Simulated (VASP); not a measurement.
# Run report: Ta, optical-spectrum calculation (part 3 of 3)

The same run, continued: Ta (Im-3m, 1 atom in the cell); Kohn-Sham DFT of a periodic cell, LDA, VASP PAW LDA potentials, recommended, no spin polarisation (VASP 6.6.1); cutoff 520 eV, 22×22×22 k-mesh, methfessel-paxton of 0.1 eV. The structure was built on a prototype by a generator; it need not be a known phase.

Geometry of the input (Å; fractional positions):
```
-1.6600  1.6600  1.6600
1.6600  -1.6600  1.6600
1.6600  1.6600  -1.6600
Ta 0.0000  0.0000  0.0000
```

### Parts of OUTCAR, continued
```
  frequency dependent IMAGINARY DIELECTRIC FUNCTION (independent particle, no local field effects) current-current
     E(ev)      X         Y         Z        XY        YZ        ZX
  --------------------------------------------------------------------------------------------------------------
     0.00000   182.74879   182.74879   182.74879    -0.00000    -0.00000    -0.00000
     0.52631     9.71391     9.71391     9.71391    -0.00000    -0.00000    -0.00000
     1.05261     9.62401     9.62401     9.62401    -0.00000     0.00000    -0.00000
     1.57892     8.69256     8.69256     8.69256    -0.00000    -0.00000    -0.00000
     2.10522    10.48561    10.48561    10.48561    -0.00000    -0.00000    -0.00000
     2.63153    18.74335    18.74335    18.74335    -0.00000    -0.00000     0.00000
     3.15783    17.58323    17.58323    17.58323    -0.00000    -0.00000     0.00000
     3.68414    14.85702    14.85702    14.85702     0.00000     0.00000    -0.00000
     4.21044    13.42732    13.42732    13.42732    -0.00000    -0.00000     0.00000
     4.73675    18.16257    18.16257    18.16257    -0.00000    -0.00000     0.00000
     5.26305    20.87992    20.87992    20.87992    -0.00000    -0.00000    -0.00000
     5.78936    10.62837    10.62837    10.62837     0.00000     0.00000     0.00000
     6.31566     5.94158     5.94158     5.94158     0.00000     0.00000     0.00000
     6.84197     4.07679     4.07679     4.07679     0.00000     0.00000     0.00000
     7.36827     3.80398     3.80398     3.80398    -0.00000    -0.00000     0.00000
     7.89458     3.60326     3.60326     3.60326     0.00000     0.00000     0.00000
     8.42088     4.15964     4.15964     4.15964     0.00000    -0.00000    -0.00000
     8.94719     4.25157     4.25157     4.25157     0.00000     0.00000    -0.00000
     9.47349     3.71995     3.71995     3.71995     0.00000    -0.00000     0.00000
     9.99980     2.56516     2.56516     2.56516     0.00000    -0.00000     0.00000
    10.52610     1.93737     1.93737     1.93737     0.00000    -0.00000     0.00000
    11.05241     1.03868     1.03868     1.03868    -0.00000    -0.00000     0.00000
    11.57871     0.69243     0.69243     0.69243     0.00000     0.00000    -0.00000
    12.10502     0.49712     0.49712     0.49712    -0.00000    -0.00000    -0.00000
    12.63133     0.14362     0.14362     0.14362     0.00000     0.00000     0.00000
    13.15763     0.04122     0.04122     0.04122    -0.00000    -0.00000    -0.00000
    13.68394     0.02170     0.02170     0.02170    -0.00000    -0.00000    -0.00000
    14.21024     0.01568     0.01568     0.01568    -0.00000    -0.00000    -0.00000
    14.73655     0.01231     0.01231     0.01231    -0.00000    -0.00000    -0.00000
    15.26285     0.01016     0.01016     0.01016    -0.00000    -0.00000    -0.00000
    15.78916     0.00869     0.00869     0.00869    -0.00000    -0.00000    -0.00000
    16.31546     0.00765     0.00765     0.00765    -0.00000    -0.00000    -0.00000
    16.84177     0.00688     0.00688     0.00688    -0.00000    -0.00000    -0.00000
    17.36807     0.00632     0.00632     0.00632    -0.00000    -0.00000    -0.00000
    17.89438     0.00589     0.00589     0.00589    -0.00000    -0.00000    -0.00000
    18.42068     0.00558     0.00558     0.00558    -0.00000    -0.00000    -0.00000
    18.94699     0.00534     0.00534     0.00534    -0.00000    -0.00000    -0.00000
    19.47329     0.00517     0.00517     0.00517    -0.00000    -0.00000    -0.00000
    19.99960     0.00506     0.00506     0.00506    -0.00000    -0.00000    -0.00000
    20.52590     0.00499     0.00499     0.00499    -0.00000    -0.00000    -0.00000
    21.05221     0.00496     0.00496     0.00496    -0.00000    -0.00000    -0.00000
    21.57851     0.00497     0.00497     0.00497    -0.00000    -0.00000    -0.00000
    22.10482     0.00501     0.00501     0.00501    -0.00000    -0.00000    -0.00000
    22.63112     0.00508     0.00508     0.00508    -0.00000    -0.00000    -0.00000
    23.15743     0.00519     0.00519     0.00519    -0.00000    -0.00000    -0.00000
    23.68373     0.00533     0.00533     0.00533    -0.00000    -0.00000    -0.00000
    24.21004     0.00552     0.00552     0.00552    -0.00000    -0.00000    -0.00000
    24.73635     0.00574     0.00574     0.00574    -0.00000    -0.00000    -0.00000
    25.26265     0.00601     0.00601     0.00601    -0.00000    -0.00000    -0.00000
    25.78896     0.00634     0.00634     0.00634    -0.00000    -0.00000    -0.00000
    26.31526     0.00673     0.00673     0.00673    -0.00000    -0.00000    -0.00000
    26.84157     0.00720     0.00720     0.00720    -0.00000    -0.00000    -0.00000
    27.36787     0.00778     0.00778     0.00778    -0.00000    -0.00000    -0.00000
    27.89418     0.00849     0.00849     0.00849    -0.00000    -0.00000    -0.00000
    28.42048     0.00936     0.00936     0.00936    -0.00000    -0.00000    -0.00000
    28.94679     0.01047     0.01047     0.01047    -0.00000    -0.00000    -0.00000
    29.47309     0.01190     0.01190     0.01190    -0.00000    -0.00000    -0.00000
    29.99940     0.01383     0.01383     0.01383    -0.00000    -0.00000    -0.00000
    30.52570     0.01653     0.01653     0.01653    -0.00000    -0.00000    -0.00000
    31.05201     0.02059     0.02059     0.02059    -0.00000    -0.00000    -0.00000
    31.57831     0.02741     0.02741     0.02741    -0.00000    -0.00000    -0.00000
    32.10462     0.04138     0.04138     0.04138    -0.00000    -0.00000     0.00000
    32.63092     0.08711     0.08711     0.08711    -0.00000    -0.00000     0.00000
    33.15723     0.76585     0.76585     0.76585    -0.00000    -0.00000     0.00000
    33.68353     1.09878     1.09878     1.09878    -0.00000    -0.00000     0.00000
    34.20984     0.65835     0.65835     0.65835    -0.00000     0.00000    -0.00000
    34.73614     0.63089     0.63089     0.63089    -0.00000    -0.00000     0.00000
    35.26245     1.12668     1.12668     1.12668    -0.00000    -0.00000    -0.00000
    35.78875     1.51759     1.51759     1.51759    -0.00000     0.00000    -0.00000
    36.31506     2.02083     2.02083     2.02083    -0.00000    -0.00000     0.00000
    36.84136     1.93269     1.93269     1.93269    -0.00000    -0.00000    -0.00000
    37.36767     2.05613     2.05613     2.05613     0.00000     0.00000    -0.00000
    37.89398     2.55638     2.55638     2.55638    -0.00000    -0.00000     0.00000
    38.42028     2.02622     2.02622     2.02622     0.00000     0.00000    -0.00000
    38.94659     1.28882     1.28882     1.28882    -0.00000    -0.00000    -0.00000
    39.47289     0.76771     0.76771     0.76771     0.00000     0.00000    -0.00000
    39.99920     0.65670     0.65670     0.65670    -0.00000    -0.00000     0.00000
    40.52550     0.45442     0.45442     0.45442     0.00000    -0.00000     0.00000
    41.05181     0.68762     0.68762     0.68762     0.00000    -0.00000     0.00000
    41.57811     0.36220     0.36220     0.36220    -0.00000    -0.00000     0.00000
    42.10442     0.41733     0.41733     0.41733     0.00000    -0.00000     0.00000
    42.63072     0.26696     0.26696     0.26696    -0.00000    -0.00000     0.00000
    43.15703     0.28327     0.28327     0.28327     0.00000    -0.00000    -0.00000
    43.68333     0.06627     0.06627     0.06627    -0.00000    -0.00000     0.00000
    44.20964     0.01755     0.01755     0.01755    -0.00000    -0.00000     0.00000
    44.73594     0.01047     0.01047     0.01047    -0.00000    -0.00000     0.00000
    45.26225     0.00743     0.00743     0.00743    -0.00000    -0.00000     0.00000
    45.78855     0.00569     0.00569     0.00569    -0.00000    -0.00000     0.00000
    46.31486     0.00455     0.00455     0.00455    -0.00000    -0.00000     0.00000
    46.84116     0.00374     0.00374     0.00374    -0.00000    -0.00000     0.00000
    47.36747     0.00313     0.00313     0.00313    -0.00000    -0.00000     0.00000
    47.89377     0.00267     0.00267     0.00267    -0.00000    -0.00000     0.00000
    48.42008     0.00230     0.00230     0.00230    -0.00000    -0.00000     0.00000
    48.94638     0.00200     0.00200     0.00200    -0.00000    -0.00000     0.00000
    49.47269     0.00175     0.00175     0.00175    -0.00000    -0.00000     0.00000
    49.99900     0.00155     0.00155     0.00155    -0.00000    -0.00000     0.00000
    50.52530     0.00138     0.00138     0.00138    -0.00000    -0.00000     0.00000
    51.05161     0.00123     0.00123     0.00123    -0.00000    -0.00000     0.00000
    51.57791     0.00110     0.00110     0.00110    -0.00000    -0.00000     0.00000
    52.10422     0.00099     0.00099     0.00099    -0.00000    -0.00000     0.00000

  frequency dependent      REAL DIELECTRIC FUNCTION (independent particle, no local field effects) current-current
     E(ev)        X           Y           Z          XY          YZ          ZX
  --------------------------------------------------------------------------------------------------------------
     0.00000    16.39547    16.39547    16.39547    -0.00000     0.00000    -0.00000
     0.52631    18.44608    18.44608    18.44608    -0.00000    -0.00000    -0.00000
     1.05261    17.57389    17.57389    17.57389     0.00000    -0.00000     0.00000
     1.57892    16.22876    16.22876    16.22876     0.00000    -0.00000    -0.00000
     2.10522    15.12017    15.12017    15.12017    -0.00000    -0.00000    -0.00000
     2.63153    12.86677    12.86677    12.86677    -0.00000    -0.00000     0.00000
     3.15783    10.04060    10.04060    10.04060     0.00000    -0.00000     0.00000
     3.68414     4.51618     4.51618     4.51618     0.00000    -0.00000     0.00000
     4.21044     7.81812     7.81812     7.81812    -0.00000    -0.00000     0.00000
     4.73675     6.27783     6.27783     6.27783    -0.00000    -0.00000     0.00000
     5.26305    -5.60921    -5.60921    -5.60921     0.00000     0.00000    -0.00000
     5.78936    -9.53300    -9.53300    -9.53300     0.00000     0.00000    -0.00000
     6.31566    -7.38571    -7.38571    -7.38571     0.00000     0.00000    -0.00000
     6.84197    -4.69473    -4.69473    -4.69473     0.00000     0.00000     0.00000
     7.36827    -3.64283    -3.64283    -3.64283     0.00000     0.00000    -0.00000
     7.89458    -1.97955    -1.97955    -1.97955     0.00000     0.00000    -0.00000
     8.42088    -1.81102    -1.81102    -1.81102    -0.00000    -0.00000    -0.00000
     8.94719    -2.66431    -2.66431    -2.66431     0.00000     0.00000     0.00000
     9.47349    -2.90196    -2.90196    -2.90196     0.00000     0.00000    -0.00000
     9.99980    -3.67206    -3.67206    -3.67206    -0.00000     0.00000    -0.00000
    10.52610    -3.06735    -3.06735    -3.06735     0.00000     0.00000    -0.00000
    11.05241    -2.62891    -2.62891    -2.62891     0.00000     0.00000    -0.00000
    11.57871    -2.13382    -2.13382    -2.13382     0.00000     0.00000    -0.00000
    12.10502    -2.06798    -2.06798    -2.06798    -0.00000     0.00000     0.00000
    12.63133    -1.49616    -1.49616    -1.49616    -0.00000     0.00000     0.00000
    13.15763    -1.10366    -1.10366    -1.10366    -0.00000     0.00000    -0.00000
    13.68394    -0.80766    -0.80766    -0.80766     0.00000     0.00000    -0.00000
    14.21024    -0.58358    -0.58358    -0.58358     0.00000     0.00000    -0.00000
    14.73655    -0.40230    -0.40230    -0.40230     0.00000     0.00000    -0.00000
    15.26285    -0.25062    -0.25062    -0.25062     0.00000     0.00000    -0.00000
    15.78916    -0.12095    -0.12095    -0.12095     0.00000     0.00000    -0.00000
    16.31546    -0.00837    -0.00837    -0.00837     0.00000     0.00000    -0.00000
    16.84177     0.09060     0.09060     0.09060     0.00000     0.00000    -0.00000
    17.36807     0.17848     0.17848     0.17848     0.00000     0.00000    -0.00000
    17.89438     0.25723     0.25723     0.25723     0.00000     0.00000    -0.00000
    18.42068     0.32834     0.32834     0.32834     0.00000     0.00000    -0.00000
    18.94699     0.39304     0.39304     0.39304     0.00000     0.00000    -0.00000
    19.47329     0.45230     0.45230     0.45230     0.00000     0.00000    -0.00000
    19.99960     0.50693     0.50693     0.50693     0.00000     0.00000    -0.00000
    20.52590     0.55763     0.55763     0.55763     0.00000     0.00000    -0.00000
    21.05221     0.60498     0.60498     0.60498    -0.00000     0.00000    -0.00000
    21.57851     0.64948     0.64948     0.64948    -0.00000     0.00000    -0.00000
    22.10482     0.69158     0.69158     0.69158    -0.00000     0.00000    -0.00000
    22.63112     0.73168     0.73168     0.73168    -0.00000     0.00000    -0.00000
    23.15743     0.77014     0.77014     0.77014    -0.00000     0.00000    -0.00000
    23.68373     0.80731     0.80731     0.80731    -0.00000     0.00000    -0.00000
    24.21004     0.84351     0.84351     0.84351    -0.00000     0.00000    -0.00000
    24.73635     0.87907     0.87907     0.87907    -0.00000     0.00000    -0.00000
    25.26265     0.91431     0.91431     0.91431    -0.00000     0.00000    -0.00000
    25.78896     0.94958     0.94958     0.94958    -0.00000     0.00000    -0.00000
    26.31526     0.98524     0.98524     0.98524    -0.00000    -0.00000    -0.00000
    26.84157     1.02173     1.02173     1.02173    -0.00000    -0.00000    -0.00000
    27.36787     1.05954     1.05954     1.05954    -0.00000    -0.00000    -0.00000
    27.89418     1.09925     1.09925     1.09925    -0.00000    -0.00000    -0.00000
    28.42048     1.14162     1.14162     1.14162    -0.00000    -0.00000    -0.00000
    28.94679     1.18764     1.18764     1.18764    -0.00000    -0.00000    -0.00000
    29.47309     1.23865     1.23865     1.23865    -0.00000    -0.00000    -0.00000
    29.99940     1.29661     1.29661     1.29661    -0.00000    -0.00000    -0.00000
    30.52570     1.36453     1.36453     1.36453    -0.00000    -0.00000    -0.00000
    31.05201     1.44746     1.44746     1.44746    -0.00000    -0.00000    -0.00000
    31.57831     1.55497     1.55497     1.55497    -0.00000    -0.00000    -0.00000
    32.10462     1.70925     1.70925     1.70925    -0.00000    -0.00000    -0.00000
    32.63092     1.98548     1.98548     1.98548    -0.00000    -0.00000    -0.00000
    33.15723     2.46573     2.46573     2.46573    -0.00000    -0.00000     0.00000
    33.68353     1.39276     1.39276     1.39276    -0.00000    -0.00000    -0.00000
    34.20984     1.57531     1.57531     1.57531    -0.00000    -0.00000    -0.00000
    34.73614     1.95177     1.95177     1.95177    -0.00000    -0.00000     0.00000
    35.26245     1.99710     1.99710     1.99710    -0.00000    -0.00000    -0.00000
    35.78875     1.93983     1.93983     1.93983     0.00000    -0.00000     0.00000
    36.31506     1.52966     1.52966     1.52966     0.00000     0.00000    -0.00000
    36.84136     1.21029     1.21029     1.21029     0.00000     0.00000     0.00000
    37.36767     1.07976     1.07976     1.07976     0.00000     0.00000     0.00000
    37.89398    -0.03038    -0.03038    -0.03038     0.00000     0.00000     0.00000
    38.42028     0.12855     0.12855     0.12855     0.00000     0.00000    -0.00000
    38.94659    -0.78355    -0.78355    -0.78355    -0.00000    -0.00000    -0.00000
    39.47289    -0.32794    -0.32794    -0.32794    -0.00000    -0.00000     0.00000
    39.99920    -0.26258    -0.26258    -0.26258     0.00000    -0.00000     0.00000
    40.52550    -0.10471    -0.10471    -0.10471     0.00000    -0.00000     0.00000
    41.05181    -0.05596    -0.05596    -0.05596    -0.00000     0.00000     0.00000
    41.57811     0.12957     0.12957     0.12957    -0.00000    -0.00000     0.00000
    42.10442     0.06949     0.06949     0.06949     0.00000     0.00000    -0.00000
    42.63072     0.08224     0.08224     0.08224    -0.00000     0.00000     0.00000
    43.15703     0.05734     0.05734     0.05734     0.00000     0.00000    -0.00000
    43.68333     0.05160     0.05160     0.05160     0.00000     0.00000    -0.00000
    44.20964     0.22017     0.22017     0.22017     0.00000     0.00000    -0.00000
    44.73594     0.30753     0.30753     0.30753     0.00000     0.00000    -0.00000
    45.26225     0.36910     0.36910     0.36910     0.00000     0.00000    -0.00000
    45.78855     0.41723     0.41723     0.41723     0.00000     0.00000    -0.00000
    46.31486     0.45682     0.45682     0.45682     0.00000     0.00000    -0.00000
    46.84116     0.49038     0.49038     0.49038     0.00000     0.00000    -0.00000
    47.36747     0.51944     0.51944     0.51944     0.00000     0.00000    -0.00000
    47.89377     0.54498     0.54498     0.54498     0.00000     0.00000    -0.00000
    48.42008     0.56770     0.56770     0.56770     0.00000     0.00000    -0.00000
    48.94638     0.58810     0.58810     0.58810     0.00000     0.00000    -0.00000
    49.47269     0.60656     0.60656     0.60656     0.00000     0.00000    -0.00000
    49.99900     0.62338     0.62338     0.62338     0.00000     0.00000    -0.00000
    50.52530     0.63878     0.63878     0.63878     0.00000     0.00000    -0.00000
    51.05161     0.65296     0.65296     0.65296     0.00000     0.00000    -0.00000
    51.57791     0.66606     0.66606     0.66606     0.00000     0.00000    -0.00000
    52.10422     0.67823     0.67823     0.67823     0.00000     0.00000    -0.00000
```

### CONTCAR
```
Ta
   1.00000000000000
    -1.6599999999999999    1.6599999999999999    1.6599999999999999
     1.6599999999999999   -1.6599999999999999    1.6599999999999999
     1.6599999999999999    1.6599999999999999   -1.6599999999999999
  Ta
     1
Direct
     0.0000000000000000    0.0000000000000000    0.0000000000000000

  0.00000000E+00  0.00000000E+00  0.00000000E+00
```

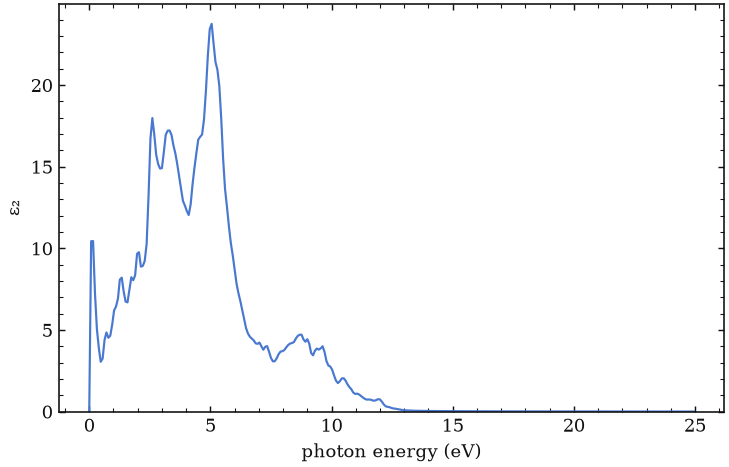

*Imaginary part of the dielectric function (first component that the program prints).*

The highest peak, 23.8, lies at 5.05 eV.

### Results in brief

| quantity | value |
| --- | --- |
| outcome | converged |
| space group (tolerance 0.01 Å) | Im-3m (229) |
| electrons treated | 11 |
| free energy | −12.7902 eV |
| Fermi energy of the self-consistent step | 5.265 eV |
| gap on the k-point mesh | none (metallic) |
| pressure | −11.22 GPa |
| largest force (length of the vector) | under 0.001 eV/Å |
| wall time | 51 s |
| peak memory | 0.25 GiB |

Spin–orbit coupling is left out, which matters for Ta. The cell is under a tension of 11.2 GPa at this level, so it is not at its volume of zero pressure.

Hardware used: one MPI rank of Intel Xeon Platinum 8488C (Sapphire Rapids). The host was shared with other jobs.
